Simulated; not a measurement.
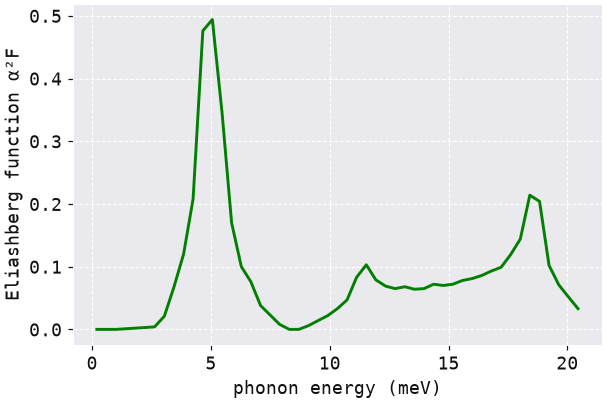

Method: plane-wave density functional theory, PAW datasets, Methfessel-Paxton smearing 0.2 eV: Eliashberg function alpha2F from a displaced supercell, averaged over each step of the axis. Level: PBE, no spin polarisation.

PAW set soft_2; wave cutoff 420 eV; k mesh 10×10×10; supercell (2, 2, 2); fine mesh 20×20×20.

Structure:
```xyz
2
Lattice="3.6074 0.0000 0.0000 0.0000 3.6074 0.0000 0.0000 0.0000 3.6074" Properties=species:S:1:pos:R:3 pbc="T T T"
Y     0.0000    0.0000    0.0000
Au    1.8037    1.8037    1.8037
```

Eliashberg function α²F against phonon energy for YAu, space group Pm-3m (No. 221) (cell built by us, not taken from a database).

The strongest peak lies near 5.1 meV, with others near 11.5 and 18.4 meV; the spectrum ends near 20.7 meV.

Keep in mind: no spin-orbit coupling, which matters for these elements; not converged in the fine mesh; small supercell, couplings not converged in it.

Timing: the PBE phonon run behind this took 53 s of wall time on 8 threads of Arm Neoverse V2, with a peak memory of 2.6 GiB. Command: `dft run input.yaml --threads 8 --pin off --max-ram 15360MiB --backend cpu --events-out ev --progress --plain --runs-dir out`. The host was shared with other jobs. The program was a development build.
